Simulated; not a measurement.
Input of the run:

```
crystal:
  lattice:
    - [-2.9984292926, 2.9984292926, 5.9888912507]
    - [2.9984292926, -2.9984292926, 5.9888912507]
    - [2.9984292926, 2.9984292926, -5.9888912507]
  atoms:
    - { symbol: Al, position: [0.0, 0.0, 0.0] }
    - { symbol: As, position: [0.3567165416, 0.3567165416, 0.4740234623] }
    - { symbol: In, position: [0.75, 0.25, 0.5] }
    - { symbol: As, position: [0.1173069207, 0.6432834584, 0.0] }
    - { symbol: In, position: [0.5, 0.5, 0.0] }
    - { symbol: As, position: [0.8826930793, 0.8826930793, 0.5259765377] }
    - { symbol: In, position: [0.25, 0.75, 0.5] }
    - { symbol: As, position: [0.6432834584, 0.1173069207, 0.0] }
kpoints:
  mp_grid: { grid: [6, 6, 6] }
  band_path:
    path:
      - [[0.0, 0.0, 0.0], [-2.88556970415e-18, 2.88556970415e-18, 0.5], [0.25, 0.25, 0.25], [3.280999350483e-17, 0.5, -3.280999350483e-17], [0.0, 0.0, 0.0], [0.5, 0.5, -0.5], [0.3126664046382, 0.6873335953618, -0.3126664046382]]
      - [[-0.3126664046382, 0.3126664046382, 0.3126664046382], [0.0, 0.0, 0.0]]
      - [[-2.88556970415e-18, 2.88556970415e-18, 0.5], [-0.1253328092763, 0.1253328092763, 0.5]]
      - [[0.5, 0.5, -0.1253328092763], [0.5, 0.5, -0.5]]
    npoints: 10
hamiltonian:
  xc: pbe
scf:
  occupations: { method: fermi_dirac, width: 0.02 }
  n_extra_bands: 6
output:
  forces: true
  stress: true
  eigenvalues: true
```

Run as:
```bash
dft run input.yaml --threads 4 --pin off --max-ram 6451MiB --backend cpu --events-out ev --progress --plain --runs-dir out
```

What does the calculation give for the electronic structure? The path is Γ–X–P–N–Γ–M–S|S0–Γ|X–R|G–M.

A semiconductor. The gap along this path is 0.20 eV and direct: both edges lie at Γ. Two bands meet at the valence-band top at Γ: it is doubly degenerate (spin aside). The next level lies only 0.06 eV lower. The direct gaps are 1.76 eV at X, 0.20 eV at Γ and 2.38 eV at P.

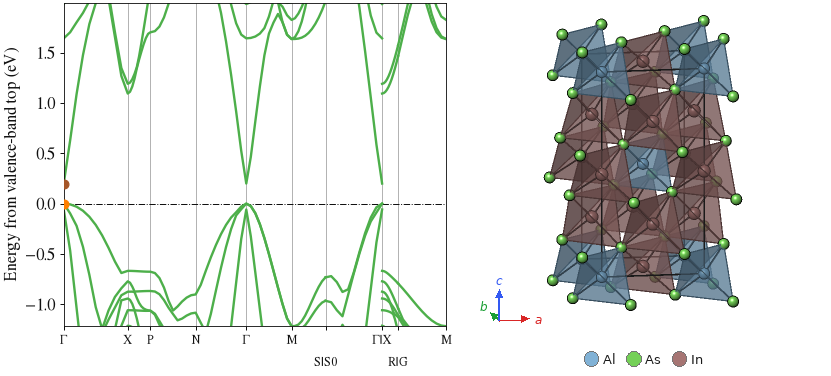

Band structure, beside the structure. Energies are counted from the top of the valence band.

Time and hardware: the PBE band structure behind this (8 atoms in its input) took 7.9 s of wall time on 4 threads of AMD EPYC 9R45 (Zen 5), with a peak memory of 1.1 GiB. The host was shared with other jobs. The program was a development build.
